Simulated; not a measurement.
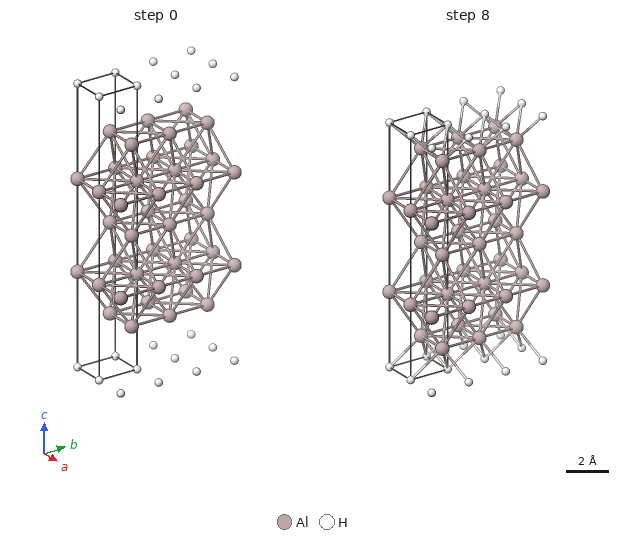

The structure of solid Al5H (a generated structure, set up in P-6m2) (coarse preliminary run) before (left) and after (right) a relaxation, at one scale.

A ball-and-stick model of the cell of the calculation, repeated 2 × 3 × 1 with one cell outlined, seen slightly off an axis.

These are results of DFT PBE, scalar-relativistic, plane waves, PAW, not measurements. (plane-wave cutoff 420 eV; k-point mesh 6 × 6 × 2; occupations gaussian; smearing width 0.1 eV; no spin polarisation; cell and atoms relaxed; force threshold 0.04 eV/Å; at most 70 steps)

Q: What changed between the two?

A: After 7 accepted moves (8 points after the start) the energy has fallen by 1.584 eV per cell of the calculation. Largest force component: 0.88 eV/Å at the start, 0.037 eV/Å at the end. Pressure: −4.14 GPa at the start and −0.10 GPa at the end. The SCF was repeated once at an unchanged geometry on a basis and grid sized afresh for the cell, which shifted the energy by 3.1 meV per cell of the calculation at most. The largest moves relative to the cell, 0.77 Å, are those of Al atoms. H stays in place. Cell: a = b 2.931 → 2.863 Å (−2.3 %), c 14.189 → 12.237 Å (−13.8 %). Volume −17.7 %. Near-neighbour distances that change, for instance: Al–Al 5.091 → 2.856 Å, Al–H 3.057 → 2.184 Å, Al–Al 2.931 → 2.863 Å, Al–Al 2.796 → 2.863 Å. New near contacts form, among them: Al–Al (5.09 → 2.86 Å). The space group stays P-6m2 (No. 187).

Cost: the PBE cell relaxation behind this (6 atoms in its input) took 23 s on one thread of Arm Neoverse V1, with a peak memory of 0.34 GiB. Command: `dft run input.yaml --threads 1 --pin off --max-ram 2560MiB --backend cpu --events-out ev --progress --plain --runs-dir out`. The host was shared with other jobs. The program was a development build.
